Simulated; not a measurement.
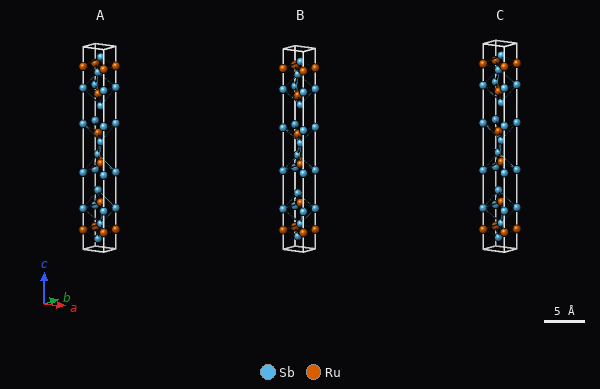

3 geometries from one relaxation of crystalline Sb₂Ru (built on the Na2O-166 type type), in shuffled order. Style: ball-and-stick. Shown: the conventional cell (3 times the calculation's cell), slightly off an axis. Lengths and directions refer to the drawn axes.

These are results of DFT, PBEsol, plane waves, PAW, not measurements. (plane-wave cutoff 420 eV; k-point mesh 6 × 6 × 6; occupations fermi dirac; smearing width 0.03 eV; no spin polarisation; cell and atoms relaxed; force threshold 0.01 eV/Å; at most 120 steps)

Q: Order the frames from highest to lowest energy.

A: B, C, A. They are steps 0, 1, 9, at +149 meV per atom, +36.9 meV per atom relative to the last. The largest moves relative to the cell, 0.34 Å, are those of Sb atoms. Ru stays in place. Cell: a = b 4.162 → 4.226 Å (+1.5 %), c 25.811 → 26.080 Å (+1.0 %). Volume +4.2 %. Some distances before and after: Sb–Sb 3.043 → 3.292 Å, Ru–Sb 2.587 → 2.769 Å, Sb–Sb 3.003 → 3.064 Å, Ru–Sb 2.712 → 2.755 Å. Bond angles that change, for instance: Sb–Sb–Ru 120.4° → 109.6°, Ru–Sb–Ru 107.1° → 99.5°, Sb–Sb–Sb 86.3° → 79.8°. The space group stays R-3m (No. 166). Over 7 accepted moves (9 points after the start) the energy falls by 149 meV per atom. Largest force component: 1.9 eV/Å at the start, 0.003 eV/Å at the end. The pressure goes from 14.97 to 0.00 GPa. The SCF was repeated twice at an unchanged geometry on a basis and grid sized afresh for the cell, which shifted the energy by 0.3 meV per atom at most.

The PBEsol relaxation behind this (6 atoms in its input) needed 74 s (wall time) on 2 threads of Arm Neoverse V1, with a peak memory of 0.55 GiB. Command: `dft run input.yaml --threads 2 --pin off --max-ram 2211MiB --backend cpu --events-out ev --progress --plain --runs-dir out`. The host was shared, so the time is rough. The program was a development build.
